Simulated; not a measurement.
System: zincblende GaN, space group F-43m, 2 atoms in the primitive cell, relaxed with r2SCAN; unstrained, cubic a = 4.498 Å. The cell is strained biaxially in the xy plane; the length along z is relaxed again with r2SCAN. Points keep the names of the unstrained cell; those that the strain makes unlike carry their directions on the cubic axes x, y, z. r2SCAN, built-in PAW set, no spin polarisation, no spin-orbit coupling, 10×10×10 k mesh, 500 eV cutoff, fixed occupations.

At 0 % the lowest conduction levels at the points plotted lie 2.17 eV (Γ), 3.77 eV (X [100]/[010]) and 3.77 eV (X [001]) above the valence top at Γ.

Q: How does each level move from −5 % to +4 %?

A: Γ falls by 0.59 eV, X [100]/[010] goes from 3.41 through a maximum of 3.77 eV near 0 % to 3.75 eV and X [001] falls by 0.94 eV. Unstrained, the X points are equivalent. At −5 % the lowest conduction level is 3.41 eV at X [100]/[010] and 4.19 eV at X [001] above the valence top, a splitting of 0.78 eV, or 156 meV for each 1 % of strain on average. The lowest is the one at Γ, over the whole range, so among these points the gap stays direct.

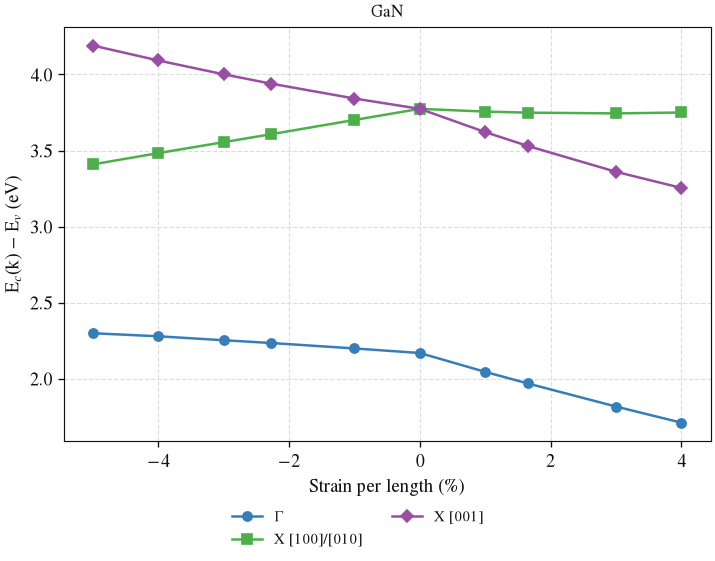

Lowest conduction level at each named k point, counted from the valence-band top at Γ.

```csv
strain,Γ (eV),X [100]/[010] (eV),X [001] (eV)
−5 %,2.30,3.41,4.19
−4 %,2.28,3.48,4.09
−3 %,2.25,3.55,4.00
−2.28 %,2.23,3.61,3.94
−1 %,2.20,3.70,3.84
0 %,2.17,3.77,3.77
+1 %,2.04,3.76,3.62
+1.65 %,1.97,3.75,3.53
+3 %,1.82,3.74,3.36
+4 %,1.71,3.75,3.25
```

The strain splits the threefold valence top at Γ, and levels count from its highest part. The PAW data sets were made with another functional. LDA, GGA and most meta-GGA functionals understate gaps. The usual form of GaN is wurtzite.

Cost: 10 timed runs behind this (r2SCAN single point; inputs of 2 atoms) needed 1.2 to 17 s of wall time each (median 3.2 s), on 2 to 4 threads of AMD EPYC 7R13 (Zen 3) or Intel Xeon Platinum 8259CL (Skylake/Cascade Lake), where recorded. Launch command of the longest: `dft run input.yaml --threads 2 --pin off --max-ram 2211MiB --backend cpu --events-out ev --progress --plain --runs-dir out`. Some hosts were shared, so the times are rough. The program was a development build.
